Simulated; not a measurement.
System: rocksalt LuN, space group Fm-3m (No. 225), 2 atoms in the primitive cell, relaxed with r2SCAN; unstrained, cubic a = 4.738 Å. The cell is strained along z with the other two lengths held; symmetry fixes the atoms. Points keep the names of the unstrained cell; those that the strain makes unlike carry their directions on the cubic axes x, y, z. r2SCAN, built-in PAW set, no spin polarisation, no spin-orbit coupling, 10×10×10 k mesh, 500 eV cutoff.

At 0 % the lowest conduction levels at the points plotted lie 0.20 eV (X [100]/[010]), 0.20 eV (X [001]) and 3.55 eV (Γ) above the valence top at Γ.

**How does each level move from −0.85 % to +2.06 %?**

X [100]/[010] rises by 0.08 eV, X [001] rises by 0.17 eV and Γ goes from 3.49 through a maximum of 3.55 eV near 0 % to 3.40 eV. Unstrained, the X points are equivalent. At +2.06 % the lowest conduction level is 0.23 eV at X [100]/[010] and 0.29 eV at X [001] above the valence top, a splitting of 0.06 eV, or 31 meV for each 1 % of strain on average.

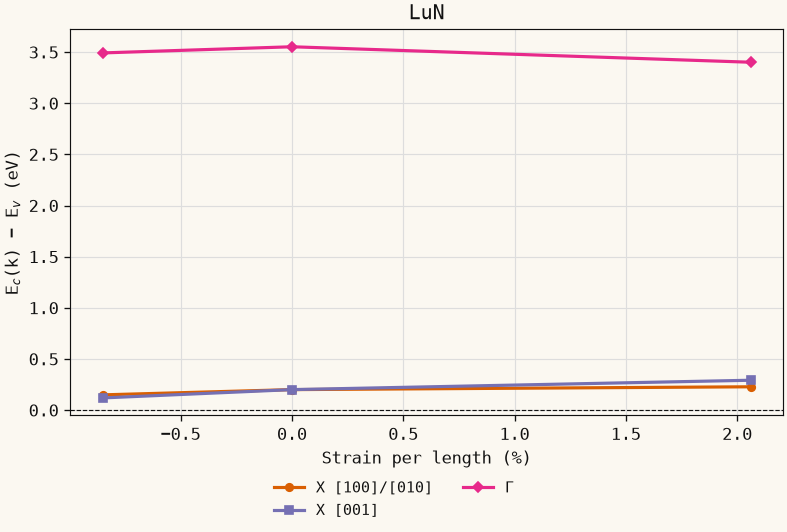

Lowest conduction level at each named k point, counted from the valence-band top at Γ.

```csv
strain,X [100]/[010] (eV),X [001] (eV),Γ (eV)
−0.85 %,0.15,0.12,3.49
0 %,0.20,0.20,3.55
+2.06 %,0.23,0.29,3.40
```

The strain splits the threefold valence top at Γ, and levels count from its highest part. Spin-orbit coupling is left out, which matters for Lu. The PAW data sets were made with another functional. LDA, GGA and most meta-GGA functionals understate gaps. Semilocal functionals put the filled 4f levels of Lu too high. The cell was built by a generator and needn't be a form met in nature.

Time and hardware: 3 timed runs behind this (r2SCAN single point; inputs of 2 atoms) needed 1.9 to 16 s of wall time each, on 2 to 4 threads of Intel Xeon at 2.5 GHz (Skylake/Cascade Lake), where recorded. Launch command of the longest: `dft run input.yaml --threads 4 --pin off --max-ram 3686MiB --backend cpu --events-out ev --progress --plain --runs-dir out`. Some hosts were shared with other jobs. The program was a development build.
